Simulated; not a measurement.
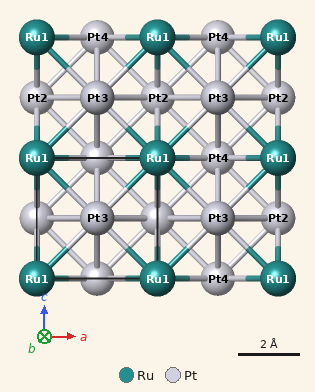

This is the input geometry for a relaxation of solid RuPt3 (a generated structure, set up in Pm-3m) (coarse preliminary run). The picture is a ball-and-stick view of the cell of the calculation, repeated 2 × 1 × 2 with one cell outlined, seen along the b axis.

Computed with DFT PBE, scalar-relativistic, plane waves, PAW.

Input
```yaml
crystal:
  lattice:
    - [4.00866949, 0.0, 0.0]
    - [0.0, 4.00866949, 0.0]
    - [0.0, 0.0, 4.00866949]
  atoms:
    - { symbol: Ru, position: [0.0, 0.0, 0.0] }
    - { symbol: Pt, position: [0.0, 0.5, 0.5] }
    - { symbol: Pt, position: [0.5, 0.0, 0.5] }
    - { symbol: Pt, position: [0.5, 0.5, 0.0] }
basis:
  ecutwfc: 420
kpoints:
  mp_grid: { grid: [4, 4, 4] }
hamiltonian:
  xc: pbe
scf:
  occupations: { method: gaussian, width: 0.1 }
  lower_state_search: "off"
output:
  forces: true
  stress: true
  eigenvalues: true
relax:
  adjacent_minimum: "off"
  f_tol: 0.04
  max_steps: 70
  cell: { stress_tol: 0.4 }
```

Run as
```bash
dft run input.yaml --threads 1 --pin off --max-ram 2560MiB --backend cpu --events-out ev --progress --plain --runs-dir out
```

> Where does the relaxation end?

The atoms keep their places relative to the cell (all moves are under 0.005 Å). Cell: a = b = c 4.009 → 3.931 Å (−1.9 %). Volume −5.7 %. Some distances before and after: Ru1–Pt2 2.835 → 2.780 Å, Pt2–Pt3 2.835 → 2.780 Å. The space group stays Pm-3m (No. 221). After 2 accepted moves (4 points after the start) the energy has fallen by 38.8 meV per atom. All forces vanish by symmetry, so only the cell relaxes. The pressure goes from −12.72 to 0.00 GPa. The line search rejected the trial step at point 1 of the run, counted from 0. The SCF was repeated once at an unchanged geometry on a basis and grid sized afresh for the cell, which shifted the energy by 0.4 meV per atom at most. Cost: 5.5 s on 1 thread of Intel(R) Xeon(R) 6975P-C (Granite Rapids) (shared host), peak memory 0.39 GiB.

The structure at the end:

```
Ru Pt
1.0
     3.93132    0.00000    0.00000
     0.00000    3.93132    0.00000
     0.00000    0.00000    3.93132
Ru Pt
1 3
Direct
  0.00000 0.00000 0.00000
  0.00000 0.50000 0.50000
  0.50000 0.00000 0.50000
  0.50000 0.50000 0.00000
```

The end point in the same view:

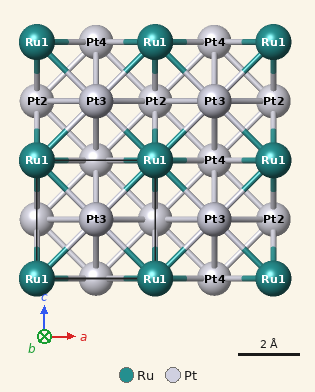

Limits of the set-up: the k-point mesh may be coarse for a cell with partly filled bands.
